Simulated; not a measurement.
# Metal on semiconductor: Si/NiSi2

Wanted: barrier heights, local density of states and T(E) for Si/NiSi2. The semiconductor is Si diamond(111), undoped, with its far face capped by hydrogen, and the metal is NiSi2 fluorite(111) turned by 180 degrees (type B), in direct contact. After relaxation the nearest pair at the metal is Si–Si at 2.36 Å, along the normal. The common net has a side of 3.868 Å, which strains the semiconductor by +0.0 % and the metal by +0.7 %, against typed lattice constants near PBE's. The first steps treat the bulk crystals alone.

Method: PBE DFT, plane waves, PAW files, in the first sound run; inputs show where later runs differ.

## Step 1: Set-up

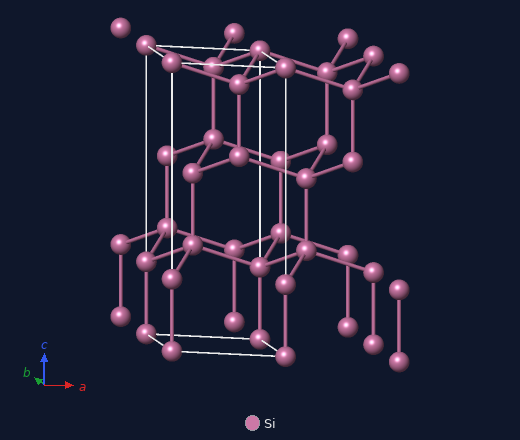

The cell as given, slightly off an axis (silicon pink). 2×2×1 cells are drawn. Bonds to atoms that aren't drawn are left out. Some periodic images of atoms are drawn too.

Coordinates:

```cif
data_structure
_symmetry_space_group_name_H-M 'P 1'
_symmetry_Int_Tables_number 1
_cell_length_a 3.8680
_cell_length_b 3.8680
_cell_length_c 9.4741
_cell_angle_alpha 90.000
_cell_angle_beta 90.000
_cell_angle_gamma 120.000
_cell_volume 122.76
loop_
_atom_site_label
_atom_site_type_symbol
_atom_site_fract_x
_atom_site_fract_y
_atom_site_fract_z
_atom_site_occupancy
Si1 Si 0.00000 0.00000 0.00000 1
Si2 Si 0.00000 0.00000 0.25000 1
Si3 Si 0.33333 0.66667 0.33333 1
Si4 Si 0.33333 0.66667 0.58333 1
Si5 Si 0.66667 0.33333 0.66667 1
Si6 Si 0.66667 0.33333 0.91667 1
```

## Step 2: The strained electrode, 6 atoms

The electrode is held to the junction's net and relaxed along the normal; its spacing is used for the ideal lead layers.

input.yaml

```yaml
crystal:
  lattice:
    - [3.868, 0.0, 0.0]
    - [-1.934, 3.3497862618, 0.0]
    - [0.0, 0.0, 9.474102032]
  atoms:
    - { symbol: Si, position: [0.0, 0.0, 0.0] }
    - { symbol: Si, position: [0.0, 0.0, 0.25] }
    - { symbol: Si, position: [0.3333333333, 0.6666666667, 0.3333333333] }
    - { symbol: Si, position: [0.3333333333, 0.6666666667, 0.5833333333] }
    - { symbol: Si, position: [0.6666666667, 0.3333333333, 0.6666666667] }
    - { symbol: Si, position: [0.6666666667, 0.3333333333, 0.9166666667] }
kpoints:
  mp_grid: { grid: [12, 12, 3] }
scf:
  occupations: { method: fermi_dirac, width: 0.1 }
  max_iter: 150
hamiltonian:
  xc: pbe
relax:
  f_tol: 0.01
  max_steps: 40
  cell: { fix: [a, b, angles] }
```

Run with:

```bash
dft run input.yaml --threads 8 --pin off --max-ram 24576MiB --backend cpu --events-out ev --progress --plain --runs-dir out
```

Numbers of over 12 decimals in the logs are rounded to 6 here.

The log of the run:

```text
Engine: dft, x86_64-unknown-linux-gnu
Pseudopotentials: kind: paw
Pseudopotential: Si, paw, valence charge 4, recommended cutoff 420 eV (normal), Si.paw
Functional definition: PBE
  parameter kappa = 0.804
  parameter beta = 0.066725
  exchange = pbe_x(kappa = kappa, mu = beta*pi^2/3)
  correlation = pbe_c(beta = beta)
Crystal: 6 atoms, lattice volume = 122.756 Å³
Basis set: ecut = 420 eV, 2431 PW (Γ), exchange–correlation on 54×54×128 points (8 copies of the dense FFT grid, shifted against one another)
Bands: 18, of which v1, the nominal top of the filled ones, is band 12 counted from 1 (11 counted from 0)
Symmetry: 36 space group operations
Space group: R-3m (ITA 166), of the structure as read, at distance tolerance 5.0e-5 Å
k-points: 50 of 432
Non-local potential: Si, projectors of the file, l = 0: 2, l = 1: 2, l = 2: 2
PAW form: soft (Blöchl's): semilocal exchange-correlation on the pseudo side does not see the compensation charge
PAW one-centre angular grid: Si, 110 points (default); XC on 64 Gauss nodes
Initial density: superposition of atomic densities (neutral atoms: chi_scale 0, normalization atom), corrected by the library's trained network
Initial wavefunctions: pseudopotential atomic-orbital guess
Functional: x = pbe(κ = 0.804, μ = 0.219515), c = pbe(β = 0.066725)
SCF iter   1: F=—  HF=-3814.860063 eV  |F-HF|=—  |Δ(HF+E_count)|=         —  Δρ=1.29e-3  dr2=1.36e-3  ethr=1.77e-3  ⟨swp⟩=6.6  Hψ=5602  notcnv=0
preconditioner: auto → Resta (q_TF=auto, 2.079 Å⁻¹)  ε∞=5.4  [insulator: Δε(μ)=0.737 eV  Ē_g=7.830 eV  σ=0.100 eV  W_gap=0.95  n_scr=24 (ndim 8)  ℏωp=16.4 eV  f_vac=0.000  D(μ)=0.04/eV (n_scr^D=0)  ε∞_Penn≈5.4]
SCF iter   2: F=—  HF=-3814.861012 eV  |F-HF|=—  |Δ(HF+E_count)|=   9.49e-4  Δρ=6.96e-4  dr2=4.14e-4  ethr=5.68e-6  ⟨swp⟩=2.3  Hψ=1815  notcnv=0
SCF iter   3: F=—  HF=-3814.861168 eV  |F-HF|=—  |Δ(HF+E_count)|=   1.56e-4  Δρ=8.37e-5  dr2=1.12e-5  ethr=1.73e-6  ⟨swp⟩=2.0  Hψ=1500  notcnv=0
SCF iter   4: F=—  HF=-3814.861179 eV  |F-HF|=—  |Δ(HF+E_count)|=   1.05e-5  Δρ=2.15e-5  dr2=9.42e-7  ethr=4.66e-8  ⟨swp⟩=2.0  Hψ=1500  notcnv=0
iter 5 did not close the SCF: its close was put off for the readings that it lacked (scf_convergence_deferred on its scf_iter line)
SCF iter   5: F=-3814.861179 eV  HF=-3814.861179 eV  |F-HF|=2.62e-8  |Δ(HF+E_count)|=   9.27e-7  Δρ=4.84e-6  dr2=1.59e-8  ethr=3.93e-9  ⟨swp⟩=2.0  Hψ=1496  notcnv=0
SCF iter   6: F=-3814.861179 eV  HF=-3814.861179 eV  |F-HF|=8.87e-11  |Δ(HF+E_count)|=   3.07e-8  Δρ=1.61e-6  dr2=2.12e-9  ethr=6.62e-11  ⟨swp⟩=2.1  Hψ=3018  notcnv=0
SCF 1 converged in 6 iterations: F = -3814.861179 eV  dr2 = 2.12e-9
  greatest PAW one-centre occupation: 0.633 electrons in one spin orbital (limit 2), on the Si atom at site 5 (counted from 0), in its partial waves of l = 0
relax step   1: F+E_penalty+E_count = -3814.86117947 eV  Δ(F+E_penalty+E_count) = +0.000e0 eV  max|allowed force component| = 7.205e-4 eV/Å  Δτ_max = 0.0000 Å  P = +0.003 GPa  Ω = 122.756 Å³  fix = [a, b, alpha, beta, gamma]  reactions: a +0.005, b +0.005 GPa  (6 SCF iters, dr2 threshold 1.00e-7 eV, accepted)
Initial density: handed on by an earlier stage of this run
Initial wavefunctions: pseudopotential atomic-orbital guess (no wavefunctions were taken with the density)
iter 1 solved again at ethr=5.58e-8 eV; its pass at ethr=3.10e-3 eV (dr2=1.34e-5 eV) is discarded
SCF iter   1: F=—  HF=-3814.861177 eV  |F-HF|=—  |Δ(HF+E_count)|=         —  Δρ=1.44e-6  dr2=1.24e-9  ethr=5.58e-8  ⟨swp⟩=3.2  Hψ=8277  notcnv=0
eigensolver tolerance schedule: the retry pair's looser diagonalisation over-reported the residual by 10815.37 of it (diagonalisation noise at 0.24 of the residual, at the tolerance the schedule requests for it); recorded, not acted on — ethr = c·dr2/N_el stays at c = 1.0e-1
preconditioner: auto → Resta (q_TF=auto, 2.079 Å⁻¹)  ε∞=5.4  [insulator: Δε(μ)=0.739 eV  Ē_g=7.831 eV  σ=0.100 eV  W_gap=0.95  n_scr=24 (ndim 8)  ℏωp=16.4 eV  f_vac=0.000  D(μ)=0.04/eV (n_scr^D=0)  ε∞_Penn≈5.4]
SCF iter   2: F=—  HF=-3814.861179 eV  |F-HF|=—  |Δ(HF+E_count)|=   2.05e-6  Δρ=1.12e-6  dr2=1.09e-9  ethr=5.16e-12  ⟨swp⟩=3.2  Hψ=2062  notcnv=0
SCF iter   3: F=—  HF=-3814.861179 eV  |F-HF|=—  |Δ(HF+E_count)|=  1.04e-10  Δρ=4.09e-7  dr2=1.47e-10  ethr=4.54e-12  ⟨swp⟩=2.0  Hψ=1251  notcnv=0
SCF iter   4: F=-3814.861179 eV  HF=-3814.861179 eV  |F-HF|=2.73e-12  |Δ(HF+E_count)|=  4.05e-11  Δρ=1.73e-8  dr2=1.78e-13  ethr=1.00e-12  ⟨swp⟩=4.0  Hψ=2906  notcnv=0
SCF 2 converged in 4 iterations: F = -3814.861179 eV  dr2 = 1.78e-13
relax step   2: F+E_penalty+E_count = -3814.86117947 eV  Δ(F+E_penalty+E_count) = -2.901e-10 eV  max|allowed force component| = 7.204e-4 eV/Å  Δτ_max = 0.0000 Å  P = +0.003 GPa  Ω = 122.756 Å³  fix = [a, b, alpha, beta, gamma]  reactions: a +0.005, b +0.005 GPa  stress off target by 1.20e-3 GPa on what of the cell is left free  SCF on the basis re-selected at this cell (its energy is not comparable with the rows above)  (4 SCF iters)
basis re-selected at this cell: Δ(F+E_penalty+E_count) = -2.901e-10 eV, ΔP = +0.000 GPa vs the last step (what re-selecting the basis moved, of the pressure what is left beyond the Pulay correction that the steps carried, after the strain that the cell walked since its last selection, with what the two solves' SCF thresholds leave and, on support functions, any second-order correction that the steps lacked; it is no  [...]
SCF converged after 4 iterations
Free energy (F): -3814.861179 eV
Harris-Foulkes:  -3814.861179 eV  (|F-HF|=2.73e-12)
Internal energy: -3814.858964 eV  (E = F + TS)
E sigma→0 (E₀):  -3814.860071 eV
Entropy (-TS):   -0.002216 eV (-0.369 meV/atom)
Fermi energy:    6.322458 eV
--- Per-component energies (eV) ---
  E_band       = 24.043848
  E_kinetic    = 240.400167
  E_local      = -168.417913  (includes V_loc(G=0)·N_el)
  E_nonlocal   = 155.251767
  E_hartree    = 45.515315
  E_xc         = -330.364243
  E_vxc        = -279.456073  (∫ρ·V_xc dr)
  E_paw        = -3076.584018  (= ΣΔE_a)
  E_vpaw       = -14.764767  (= ΣTr[D̂ρ^β])
  E_aug_tail   = 0.000038  (compensation charges beyond the density's cutoff)
  E_ewald      = -680.660077
  E_smearing   = -0.002216  (= −TS)
  E_closure    = 0.000000  (closes the sum)
  Σ components = -3814.861179   (vs F -3814.861179, Δ=0.00e0)
--- Forces (eV/Å), atoms counted from 1 ---
  atom   1  Si    -0.00000000     0.00000000    -0.00072036
  atom   2  Si     0.00000000    -0.00000000     0.00072036
  atom   3  Si    -0.00000000     0.00000000    -0.00072036
  atom   4  Si     0.00000000    -0.00000000     0.00072036
  atom   5  Si     0.00000000     0.00000000    -0.00072036
  atom   6  Si    -0.00000000    -0.00000000     0.00072036
  max |Σ_I F_I| component: 3.70e-17 eV/Å
--- Stress (GPa, compression-positive) ---
        0.004993      -0.000000       0.000000
        0.000000       0.004993       0.000000
        0.000000      -0.000000      -0.001198
  P = ⅓ Tr σ = 0.0029 GPa (0.029 kbar)
--- Relaxed structure (1 steps of the walk, 1 accepted, 1 SCFs on fresh bases) ---
  F+E_penalty+E_count = -3814.86117947 eV   max|allowed force component| = 7.204e-4 eV/Å   (the final SCF, on the basis selected at the relaxed cell)
  cell:  # Å, volume = 122.7557 Å³
    - [3.868000, 0.0, 0.0]
    - [-1.934000, 3.349786, 0.0]
    - [0.0, 0.0, 9.474102032]
  atoms:
    - { symbol: Si, position: [0.0, 0.0, 0.0] }
    - { symbol: Si, position: [0.0, 0.0, 0.250000] }
    - { symbol: Si, position: [0.333333, 0.666667, 0.333333] }
    - { symbol: Si, position: [0.333333, 0.666667, 0.583333] }
    - { symbol: Si, position: [0.666667, 0.333333, 0.666667] }
    - { symbol: Si, position: [0.666667, 0.333333, 0.916667] }
```

It took 1.9 s on 8 threads of Intel Xeon 6975P-C (Granite Rapids), shared host; peak memory 0.56 GiB.

Little changed from the start: no atom moved by 0.005 Å and no cell edge by 0.1 %.

This step gave:

* free energy: -3814.8612 eV
* Fermi energy: 6.322 eV
* pressure: 0.002930 GPa

## Step 3: Layer spacing of the electrode, 9 atoms

System of this step: Si2Ni (NiSi2). The structure is trigonal, space group R-3m (No. 166). Conventional cell: a = 3.868 Å, b = 3.868 Å, c = 9.356 Å, α = 90.00°, β = 90.00°, γ = 120.00°. Nearest to Si lie 4 Ni at 2.34 to 2.37 Å. Ni has 8 Si at 2.34 to 2.37 Å nearest. Farther neighbours are not listed.

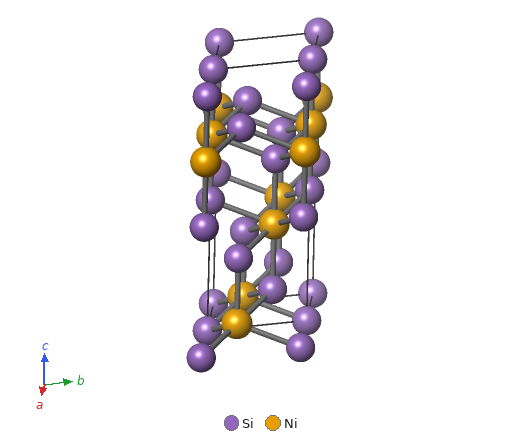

The cell of this step (silicon purple, nickel orange). Bonds to atoms that aren't drawn are left out. 2×1×1 cells are drawn. Some periodic images of atoms are drawn too.

The electrode is held to the junction's net and relaxed along the normal; its spacing is used for the ideal lead layers.

input.yaml, the sections that differ from step 2:

```yaml
crystal:
  lattice:
    - [3.868, 0.0, 0.0]
    - [-1.934, 3.3497862618, 0.0]
    - [0.0, 0.0, 9.3563225771]
  atoms:
    - { symbol: Si, position: [0.0, 0.0, 0.0] }
    - { symbol: Ni, position: [0.6666666667, 0.3333333333, 0.0833333333] }
    - { symbol: Si, position: [0.3333333333, 0.6666666667, 0.1666666667] }
    - { symbol: Si, position: [0.6666666667, 0.3333333333, 0.3333333333] }
    - { symbol: Ni, position: [0.3333333333, 0.6666666667, 0.4166666667] }
    - { symbol: Si, position: [0.0, 0.0, 0.5] }
    - { symbol: Si, position: [0.3333333333, 0.6666666667, 0.6666666667] }
    - { symbol: Ni, position: [0.0, 0.0, 0.75] }
    - { symbol: Si, position: [0.6666666667, 0.3333333333, 0.8333333333] }
# kpoints, scf, hamiltonian, relax: as in step 2
```

The log of the run:

```text
[...]
Crystal: 9 atoms, lattice volume = 121.230 Å³
Basis set: ecut = 420 eV, 2359 PW (Γ), exchange–correlation on 54×54×128 points (8 copies of the dense FFT grid, shifted against one another)
Bands: 48, of which v1, the nominal top of the filled ones, is band 39 counted from 1 (38 counted from 0)
Symmetry: 36 space group operations
[...]
k-points: 50 of 432
[...]
SCF iter   1: F=—  HF=-21337.238195 eV  |F-HF|=—  |Δ(HF+E_count)|=         —  Δρ=1.01e-2  dr2=8.91e-2  ethr=1.77e-3  ⟨swp⟩=7.8  Hψ=10253  notcnv=0  defer=3
[...]
SCF iter   8: F=-21337.228386 eV  HF=-21337.228386 eV  |F-HF|=3.45e-9  |Δ(HF+E_count)|=   1.44e-7  Δρ=2.63e-6  dr2=1.24e-8  ethr=1.28e-10  ⟨swp⟩=4.1  Hψ=8470  notcnv=0
SCF 1 converged in 8 iterations: F = -21337.228386 eV  dr2 = 1.24e-8
[...]
relax step   1: F+E_penalty+E_count = -21337.22838603 eV  Δ(F+E_penalty+E_count) = +0.000e0 eV  max|allowed force component| = 6.706e-2 eV/Å  Δτ_max = 0.0000 Å  P = -0.190 GPa  Ω = 121.230 Å³  fix = [a, b, alpha, beta, gamma]  reactions: a -1.567, b -1.567 GPa  (8 SCF iters, dr2 threshold 1.00e-7 eV, accepted)
Crystal: 9 atoms, lattice volume = 121.790 Å³
Basis set: ecut = 420 eV, 2407 PW (Γ), exchange–correlation on 54×54×128 points (8 copies of the dense FFT grid, shifted against one another)
[...]
SCF iter   6: F=-21337.234503 eV  HF=-21337.234503 eV  |F-HF|=1.63e-8  |Δ(HF+E_count)|=   2.04e-7  Δρ=5.40e-6  dr2=3.40e-8  ethr=4.29e-10  ⟨swp⟩=2.8  Hψ=8406  notcnv=0
SCF 2 converged in 6 iterations: F = -21337.234503 eV  dr2 = 3.40e-8
relax step   2: F+E_penalty+E_count = -21337.23450291 eV  Δ(F+E_penalty+E_count) = -6.117e-3 eV  max|allowed force component| = 4.024e-2 eV/Å  Δτ_max = 0.0013 Å  P = -0.858 GPa  Ω = 121.790 Å³  energy of the carried Pulay correction = -1.481e-4 eV  fix = [a, b, alpha, beta, gamma]  reactions: a -1.921, b -1.921 GPa  (6 SCF iters, dr2 threshold 9.00e-7 eV, accepted)
Crystal: 9 atoms, lattice volume = 122.304 Å³
Basis set: ecut = 420 eV, 2419 PW (Γ), exchange–correlation on 54×54×128 points (8 copies of the dense FFT grid, shifted against one another)
[...]
SCF iter   6: F=-21337.236440 eV  HF=-21337.236440 eV  |F-HF|=1.46e-8  |Δ(HF+E_count)|=   1.91e-7  Δρ=4.87e-6  dr2=2.76e-8  ethr=3.80e-10  ⟨swp⟩=2.8  Hψ=8408  notcnv=0
SCF 3 converged in 6 iterations: F = -21337.236440 eV  dr2 = 2.76e-8
relax step   3: F+E_penalty+E_count = -21337.23644019 eV  Δ(F+E_penalty+E_count) = -1.937e-3 eV  max|allowed force component| = 8.194e-3 eV/Å  Δτ_max = 0.0003 Å  P = -1.452 GPa  Ω = 122.304 Å³  energy of the carried Pulay correction = -2.834e-4 eV  fix = [a, b, alpha, beta, gamma]  reactions: a -2.205, b -2.205 GPa  (6 SCF iters, dr2 threshold 9.00e-7 eV, accepted)
[...]
relax step   4: F+E_penalty+E_count = -21337.23645561 eV  Δ(F+E_penalty+E_count) = -1.543e-5 eV  max|allowed force component| = 2.820e-3 eV/Å  Δτ_max = 0.0005 Å  P = -1.463 GPa  Ω = 122.312 Å³  energy of the carried Pulay correction = -2.855e-4 eV  fix = [a, b, alpha, beta, gamma]  reactions: a -2.195, b -2.195 GPa  (6 SCF iters, dr2 threshold 6.78e-9 eV, accepted)
[...]
SCF iter   6: F=-21337.236763 eV  HF=-21337.236763 eV  |F-HF|=1.09e-11  |Δ(HF+E_count)|=  1.82e-11  Δρ=1.26e-7  dr2=1.42e-11  ethr=1.00e-12  ⟨swp⟩=3.0  Hψ=8880  notcnv=0
SCF 5 converged in 6 iterations: F = -21337.236763 eV  dr2 = 1.42e-11
relax step   5: F+E_penalty+E_count = -21337.23676253 eV  Δ(F+E_penalty+E_count) = -3.069e-4 eV  max|allowed force component| = 2.761e-3 eV/Å  Δτ_max = 0.0000 Å  P = -1.461 GPa  Ω = 122.312 Å³  fix = [a, b, alpha, beta, gamma]  reactions: a -2.195, b -2.195 GPa  stress off target by 6.85e-3 GPa on what of the cell is left free  SCF on the basis re-selected at this cell (its energy is not comparable with the rows above)  (6 SCF iters)
[...]
SCF converged after 6 iterations
Free energy (F): -21337.236763 eV
[...]
Internal energy: -21337.144225 eV  (E = F + TS)
E sigma→0 (E₀):  -21337.190494 eV
Entropy (-TS):   -0.092538 eV (-10.282 meV/atom)
Fermi energy:    12.679644 eV
[...]
--- Forces (eV/Å), atoms counted from 1 ---
  atom   1  Si    -0.00000000     0.00000000     0.00276066
  atom   2  Ni    -0.00000000     0.00000000     0.00000000
  atom   3  Si     0.00000000    -0.00000000    -0.00276066
  atom   4  Si    -0.00000000     0.00000000     0.00276066
  atom   5  Ni    -0.00000000    -0.00000000     0.00000000
  atom   6  Si    -0.00000000    -0.00000000    -0.00276066
  atom   7  Si     0.00000000     0.00000000     0.00276066
  atom   8  Ni     0.00000000     0.00000000     0.00000000
  atom   9  Si    -0.00000000    -0.00000000    -0.00276066
  max |Σ_I F_I| component: 6.17e-17 eV/Å
--- Stress (GPa, compression-positive) ---
       -2.195253      -0.000000       0.000000
       -0.000000      -2.195253       0.000000
       -0.000000       0.000000       0.006852
  P = ⅓ Tr σ = -1.4612 GPa (-14.612 kbar)
--- Relaxed structure (4 steps of the walk, 4 accepted, 1 SCFs on fresh bases) ---
[...]
cell:  # Å, volume = 122.3124 Å³
    - [3.868000, 0, 0]
    - [-1.934000, 3.349786, 0]
    - [0, 0, 9.439892]
  atoms:
    - { symbol: Si, position: [0, 0, -0.000118575] }
    - { symbol: Ni, position: [0.666667, 0.333333, 0.083333] }
    - { symbol: Si, position: [0.333333, 0.666667, 0.166785] }
    - { symbol: Si, position: [0.666667, 0.333333, 0.333215] }
    - { symbol: Ni, position: [0.333333, 0.666667, 0.416667] }
    - { symbol: Si, position: [0, 0, 0.500119] }
    - { symbol: Si, position: [0.333333, 0.666667, 0.666548] }
    - { symbol: Ni, position: [0, 0, 0.750000] }
    - { symbol: Si, position: [0.666667, 0.333333, 0.833452] }
```

Elapsed: 9.2 s, on 8 threads; peak memory 0.79 GiB; 60 s of CPU time.

This run has no spin polarisation, although Ni can carry a moment.

Relaxation path:

| step | energy less that of the first step (eV) | largest force component (eV/Å) | pressure (GPa) | volume (Å³) |
| --- | --- | --- | --- | --- |
| 1 | 0.0000 | 0.0671 | -0.19 | 121.23 |
| 2 | -0.0061 | 0.0402 | -0.86 | 121.79 |
| 3 | -0.0081 | 0.0082 | -1.45 | 122.30 |
| 4 | -0.0081 | 0.0028 | -1.46 | 122.31 |
| 5* | -0.0084 | 0.0028 | -1.46 | 122.31 |

Relaxation steps marked * repeat the geometry before them on a plane-wave basis chosen anew for their cell, so energy and pressure can jump there.

Forces are held to the 36 operations that the run works with; a distortion that breaks them can't arise in this run.

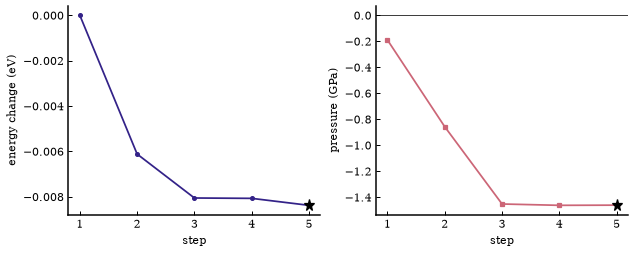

Energy and pressure along the relaxation. Stars mark steps on a basis chosen anew.

| conventional cell, symmetrised | before | after | change |
| --- | --- | --- | --- |
| a (Å) | 3.868 | 3.868 | -0.0 % |
| b (Å) | 3.868 | 3.868 | -0.0 % |
| c (Å) | 9.356 | 9.440 | +0.9 % |
| volume (Å³/atom) | 13.47 | 13.59 | +0.9 % |

Numbers from this step:

| Item | Value |
| --- | --- |
| free energy | -21337.2368 eV |
| Fermi energy | 12.68 eV |
| pressure | -1.461 GPa |

The relaxation ends with a largest force component of 0.0028 eV/Å.

(Continued in part 2 of 5.)

[Logs are printed without paths, hosts, clocks, repeated set-up lines and the standing remarks that a program may print on its own settings, such as how far it seeks lower states.]

[Hosts, paths, dates, database ids (printed as entryN), source tags and the programs' standing remarks are cut or masked in the printed files.]
